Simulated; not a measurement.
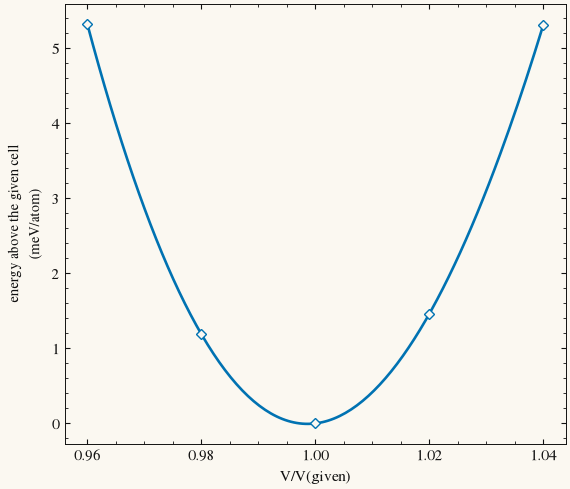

Method: plane-wave density functional theory, PAW datasets, Gaussian smearing 0.05 eV: equation of state, the given zero-pressure cell scaled in volume with shape and atoms relaxed (as far as symmetry leaves them free). Level: r2SCAN with D3(BJ)-ATM, no spin polarisation. The state reached is without moments.

exact exchange fraction 0; fraction rule fixed; exchange screening 0 1/Å; wave cutoff 500 eV; k mesh 8×8×8.

Cell as given: a = 3.954 Å, b = 3.954 Å, c = 3.954 Å, α = 90.00°, β = 90.00°, γ = 90.00°; 2 atoms.

Energy above the given cell against V/V(given) for LaMg, space group Pm-3m (No. 221) (cell built by us, not taken from a database).

V(given) is 30.91 Å³/atom.

The energy above the given cell is 5.32 meV/atom at V/V(given) 0.96 and 5.31 meV/atom at 1.04; the lowest computed point is at V/V(given) 1.00 (0.00 meV/atom), and no other minimum shows among the points. The bulk modulus is 34.5 GPa. The bulk modulus pressure slope is 4.24. The gap on the k mesh is 0 eV.

Limits of the calculation: no spin-orbit coupling, which matters for these elements.

Timing: 5 of the runs behind this (inputs of 2 atoms) needed 1.8 to 2.1 s of wall time each (median 1.9 s), on 4 threads of Arm Neoverse V1. Launch command: `dft run input.yaml --threads 4 --pin off --max-ram 6144MiB --backend cpu --events-out ev --progress --plain --runs-dir out`. The hosts were shared, and the program was a development build.
